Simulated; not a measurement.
The compound is GeO2 (space group P4_2/mnm, No. 136), taken as the end point of a relaxation with DFT, LDA, plane waves, PAW; the starting structure was generated, so it need not be a known form of this composition.

```cif
data_structure
_symmetry_space_group_name_H-M 'P4_2/mnm'
_symmetry_Int_Tables_number 136
_cell_length_a 4.3794
_cell_length_b 4.3794
_cell_length_c 2.8645
_cell_angle_alpha 90.000
_cell_angle_beta 90.000
_cell_angle_gamma 90.000
_cell_volume 54.94
loop_
_atom_site_label
_atom_site_type_symbol
_atom_site_symmetry_multiplicity
_atom_site_Wyckoff_symbol
_atom_site_fract_x
_atom_site_fract_y
_atom_site_fract_z
_atom_site_occupancy
Ge1 Ge 2 a 0.00000 0.00000 0.00000 1
O1 O 4 f 0.30582 0.30582 0.00000 1
```

Bonds are taken as Ge–O below 2.1 Å; no other contact counts. The graph is simplified in the usual way: terminal and isolated atoms are pruned, two-connected atoms become edges.

What net does this leave?

The result is a binodal (3,6)-connected, three-periodic net: O is a 3-connected node; Ge is a 6-connected node, in the ratio 2:1. It is the rtl net, known from rutile. It is a single net, without interpenetration.

```csv
node,links,point symbol,coordination sequence
O,3,4·6²,3 14 19 62 51 144 99 254
Ge,6,4²·6¹⁰·8³,6 10 38 34 102 74 198 130
```

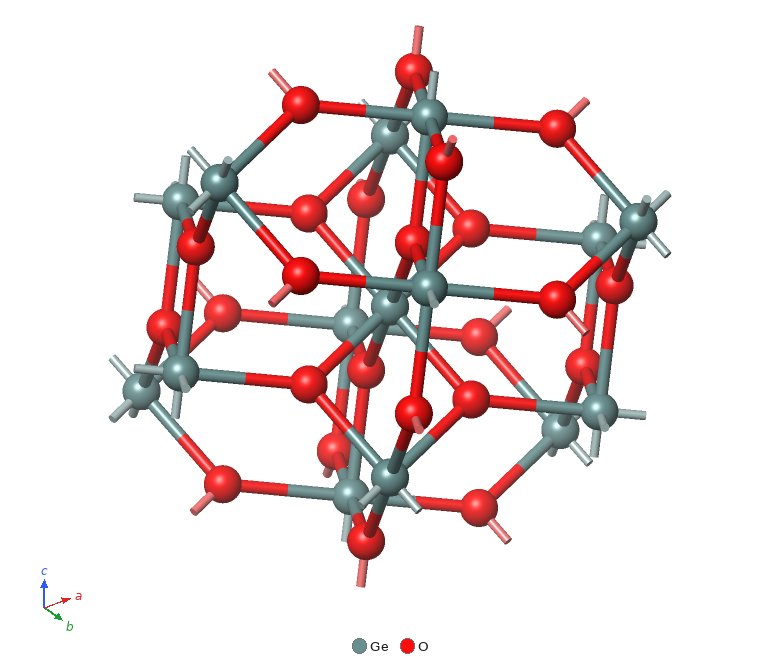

Nodes are coloured by element. Short stubs are edges that leave the cut-out.

Timing: the LDA relaxation behind this (6 atoms in its input) took 5.9 s of wall time on 4 threads of Intel Xeon 6975P-C (Granite Rapids), with a peak memory of 0.44 GiB. Command: `dft run input.yaml --threads 4 --pin off --max-ram 7372MiB --backend cpu --events-out ev --progress --plain --runs-dir out`. The host was shared, and the program was a development build.
